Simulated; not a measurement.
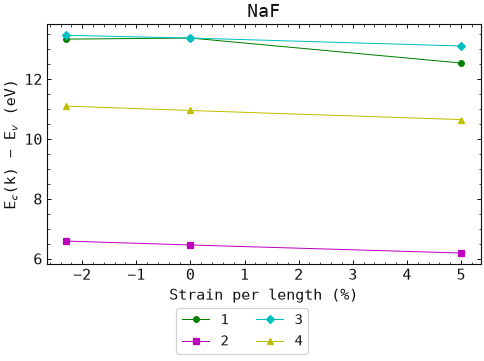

Lowest conduction level at each named k point, counted from the valence-band top at Γ. The curves are numbered.

System: rocksalt NaF, space group Fm-3m (No. 225), 2 atoms in the primitive cell, relaxed with r2SCAN; unstrained, cubic a = 4.594 Å. The cell is strained along z with the other two lengths held; symmetry fixes the atoms. Points keep the names of the unstrained cell; those that the strain makes unlike carry their directions on the cubic axes x, y, z. PBE, built-in PAW set, no spin polarisation, no spin-orbit coupling, 10×10×10 k mesh, 420 eV cutoff.

### Which curve belongs to which k point: L, X [001], X [100]/[010] and Γ?

1 is X [001]; 2 is Γ; 3 is X [100]/[010]; 4 is L. Γ falls by 0.40 eV, L falls by 0.45 eV, X [001] goes from 13.33 through a maximum of 13.37 eV near 0 % to 12.54 eV and X [100]/[010] falls by 0.36 eV.

### Which of these conduction levels is lowest, and does that change?

The lowest is the one at Γ, over the whole range, so among these points the gap stays direct.

LDA, GGA and most meta-GGA functionals understate gaps.

Time and hardware: 3 timed runs behind this (PBE single point; inputs of 2 atoms) needed 0.72 to 2.2 s of wall time each, on 2 to 4 threads of Arm Neoverse N1 (where recorded). Some hosts were shared, and the program was a development build.
